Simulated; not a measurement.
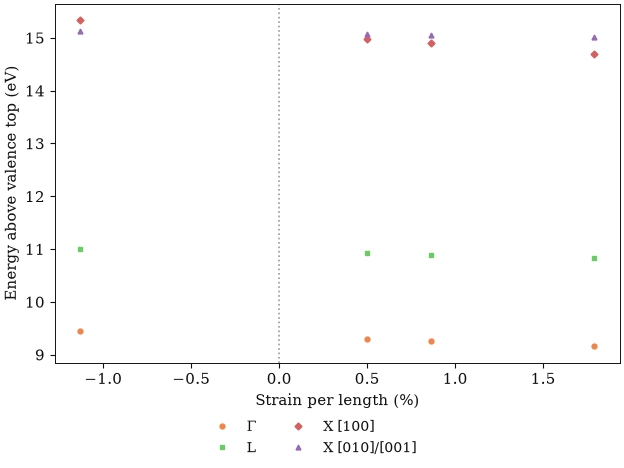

Lowest conduction level at each named k point, counted from the valence-band top at Γ. One run is left out (dotted line).

System: rocksalt LiF, space group Fm-3m (No. 225), 2 atoms in the primitive cell, relaxed with r2SCAN; unstrained, cubic a = 3.990 Å. The cell is strained along x with the other two lengths held; symmetry fixes the atoms. Points keep the names of the unstrained cell; those that the strain makes unlike carry their directions on the cubic axes x, y, z. Computed with an electronic-structure code: PBE, built-in PAW set, no spin polarisation, no spin-orbit coupling, 10×10×10 k mesh, 420 eV cutoff.

```
 strain  Γ (eV)  L (eV)  X [100] (eV)  X [010]/[001] (eV)
−1.13 %    9.44   11.00         15.34               15.12
 +0.5 %    9.30   10.91         14.98               15.07
+0.86 %    9.26   10.89         14.89               15.05
+1.79 %    9.16   10.83         14.68               15.01
```

Estimate the values at 0 %.

Fits through the other points give 9.34 eV at Γ, 10.94 eV at L, 15.09 eV at X [100] and 15.08 eV at X [010]/[001] (straight lines). The run itself gives 9.35, 10.95, 15.09 and 15.09 eV, within 0.02 eV of the estimates.

How does the strain split the X points of the conduction band?

Unstrained, the X points are equivalent. At +1.79 % the lowest conduction level is 14.69 eV at X [100] and 15.01 eV at X [010]/[001] above the valence top, a splitting of 0.32 eV, or 181 meV for each 1 % of strain on average.

The strain splits the threefold valence top at Γ, and levels count from its highest part. LDA, GGA and most meta-GGA functionals understate gaps.

Cost: 5 timed runs behind this (PBE single point; inputs of 2 atoms) took 0.39 to 1.4 s of wall time each (median 0.56 s), on 4 threads of Arm Neoverse V1 (where recorded). Launch command of the longest: `dft run input.yaml --threads 4 --pin off --max-ram 3686MiB --backend cpu --events-out ev --progress --plain --runs-dir out`. Some hosts were shared with other jobs. The program was a development build.
